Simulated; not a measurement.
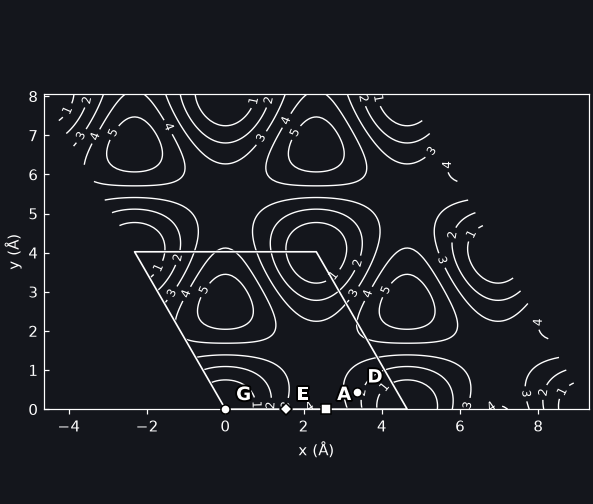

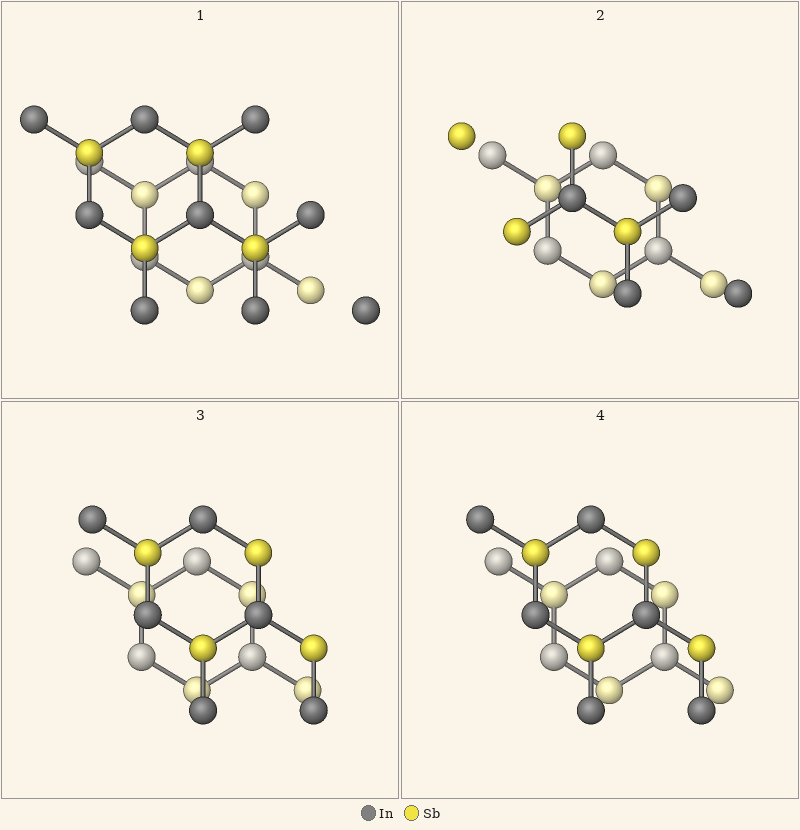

A bilayer of two InSb sheets of the honeycomb type (4 atoms in the cell). The upper layer of a bilayer is slid over the lower one; relaxed at each slide: nothing; the origin of the map has Sb4 above In1; the distance between the facing planes is held at 4.10 Å. Places are given modulo a cell vector. The map is drawn in real space over the plane of the slide. The scan uses a 9 × 9 grid; 19 points were computed and 62 follow by symmetry. Energies: meV/Å², counted from the lowest grid point. At a held distance the lowest stacking need not be the one that binds best once the distance relaxes. These are results of DFT PBE+D3(BJ), scalar-relativistic, plane waves, PAW, not measurements. Settings: cutoff 420 eV, k-mesh 6×6×1, gaussian smearing 0.05 eV, no spin polarisation.

In the figure: contour lines labelled in meV/Å², the outline of one cell of the 2 × 2 shown, lettered points. Between grid points the surface is interpolated. The numbered pictures are the structures at these points, in random order. They are seen from 5° off the normal. The lower layer is drawn fainter.

Q: Which structure belongs to which point?

A: A is structure 3: (5/9, 0/9) of the cell vectors, 3.99 meV/Å²; D is structure 2: (7/9, 1/9) of the cell vectors, 2.32 meV/Å²; E is structure 4: (3/9, 0/9) of the cell vectors, 3.05 meV/Å²; G is structure 1: (0/9, 0/9) of the cell vectors, 0.00 meV/Å².

PAW datasets: the set soft_1.

Run time: the run behind this (4 atoms in its input) took 2 min of wall time on one thread of AMD EPYC 9R45 (Zen 5). Command: `dft run input.yaml --threads 1 --pin off --max-ram 3072MiB --backend cpu --events-out ev --progress --plain --runs-dir out`. The host was shared with other jobs. The program was a development build.
